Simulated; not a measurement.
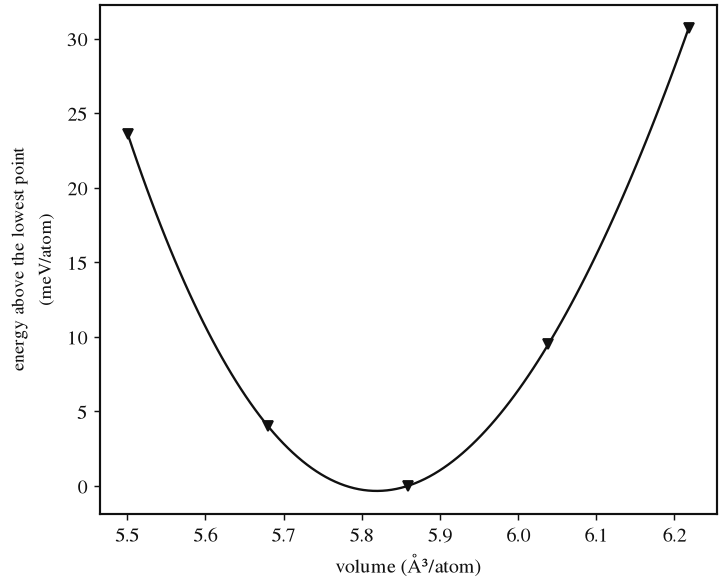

Plotted: energy above the lowest point against volume for BN, space group F-43m (No. 216) (one of a set of cubic test structures, which need not be the stable phase).

Computed with a development build: equation of state of a cubic crystal from periodic Kohn-Sham density functional theory without spin, third-order Birch-Murnaghan fit to the free energies; pressure corrected for the finite basis. Level: HSE06.

- structure type: zinc blende
- atoms in cell: 2
- space group number: 216
- lattice centring: face-centred primitive
- k mesh: 4×4×4
- occupation method: Fermi–Dirac
- occupation width: 0.05 eV
- wave cutoff: 420 eV
- datasets: soft-1 PAW
- density tolerance: 1e-10 eV
- bands: 8
- density cutoff ratio: 4
- search for lower states: default
- exchange singularity: regularized

> How stiff is the solid, and where is its volume at rest?

A third-order Birch–Murnaghan fit gives V0 = 5.82 Å³/atom, B0 = 403 GPa and B′ = 3.7.

Keep in mind: coarse k-mesh, values are not converged in k.
